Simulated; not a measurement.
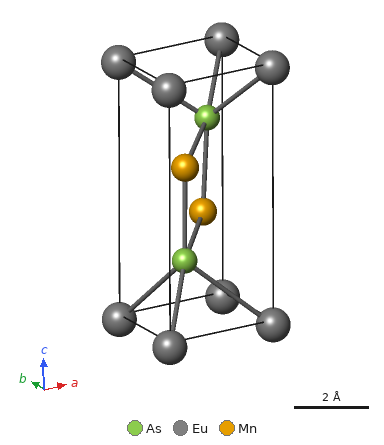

This ball-and-stick model is shown slightly off an axis. Lines trace the edges of the simulation cell.

```xyz
5
Lattice="2.1396 3.6819 0.0151 -2.1310 3.6770 0.0205 -0.0092 0.0346 7.1236" Properties=species:S:1:pos:R:3 pbc="T T T"
As   -0.0806    2.4657    1.8113
As    0.0630    4.9576    5.3234
Eu   -0.0294    0.0980    6.9785
Mn   -0.0718    2.5209    4.3809
Mn   -0.0384    4.8392    2.7338
```

All computed values are from DFT, PAW plane waves, PBE. Settings: plane waves up to 420 eV, k-mesh 5×5×3, cold smearing of 0.027 eV, collinear spins.

Q: Describe the magnetic solution.

A: In the lowest state found: ferrimagnetic (within this cell). Site moments: 1 Eu +6.7 μB, 1 Mn +3.8 μB and 1 Mn −3.7 μB. The net spin moment of the whole cell is 7.0 μB.

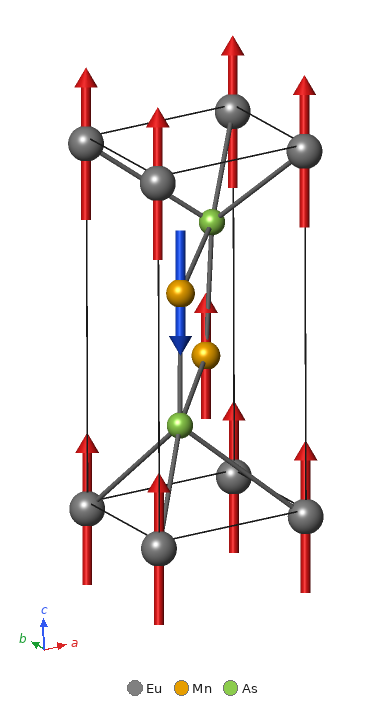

Arrows are the site magnetic moments above 0.25 μB (those induced on non-metal atoms are left out); longer means larger, and red and blue are up and down (without spin-orbit coupling the axis itself is arbitrary).

The picture shows a known structure type with the cell strained and the atoms shaken on purpose; the geometry isn't optimised. The program was used for an electronic-structure calculation on it.

At this level of theory the cell isn't at rest (force components up to 1.0 eV/Å), so its distances can differ from those at equilibrium, the more so the softer the solid, and its magnetic state may change on relaxation.

Cost: the run behind this (5 atoms in its input) took 2.3 min (wall time) on one thread (processor not recorded). The program was a development build.
